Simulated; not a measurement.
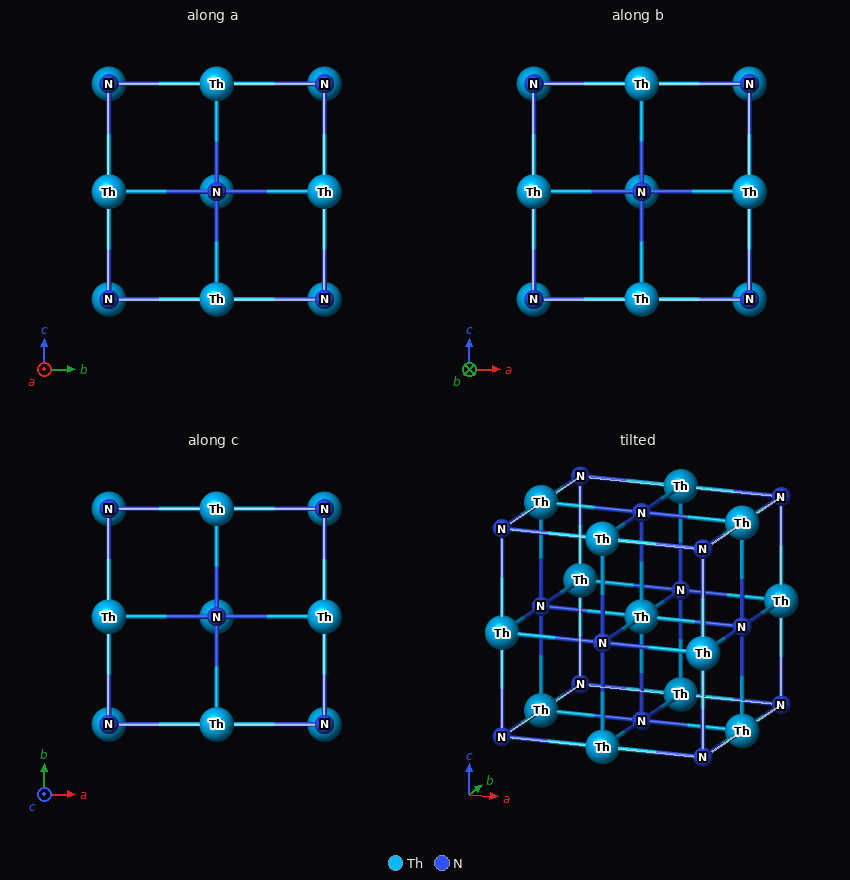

Ball-and-stick drawing of the structure, looking along the a axis, along the b axis, along the c axis and slightly off an axis. The lines enclose the conventional unit cell; boundary atoms appear with their images.

Lattice parameters: a = 5.1731 Å, b = 5.1731 Å, c = 5.1731 Å, α = 90.000°, β = 90.000°, γ = 90.000°.

Question: From the views, write a CIF in P1 with every atom of the cell.

Answer:
```cif
data_structure
_symmetry_space_group_name_H-M 'P 1'
_symmetry_Int_Tables_number 1
_cell_length_a 5.1731
_cell_length_b 5.1731
_cell_length_c 5.1731
_cell_angle_alpha 90.000
_cell_angle_beta 90.000
_cell_angle_gamma 90.000
_cell_volume 138.44
loop_
_atom_site_label
_atom_site_type_symbol
_atom_site_fract_x
_atom_site_fract_y
_atom_site_fract_z
_atom_site_occupancy
Th1 Th 0.5000 0.0000 0.0000 1
N1 N 0.0000 0.0000 0.0000 1
Th2 Th 0.5000 0.5000 0.5000 1
N2 N 0.0000 0.5000 0.5000 1
Th3 Th 0.0000 0.0000 0.5000 1
N3 N 0.5000 0.0000 0.5000 1
Th4 Th 0.0000 0.5000 0.0000 1
N4 N 0.5000 0.5000 0.0000 1
```

Starting structure: a structure type known for this compound. Earlier steps of the study may have refined or changed the cell and positions. The program was used for an electronic-structure calculation on it.

Timing: a run of the PBE single point behind this (4 atoms in its input) took 4.3 s of wall time on 2 threads (processor not recorded). Command: `dft run input.yaml --threads 2 --pin off --max-ram 2662MiB --backend cpu --events-out ev --progress --plain --runs-dir out`. The program was a development build.
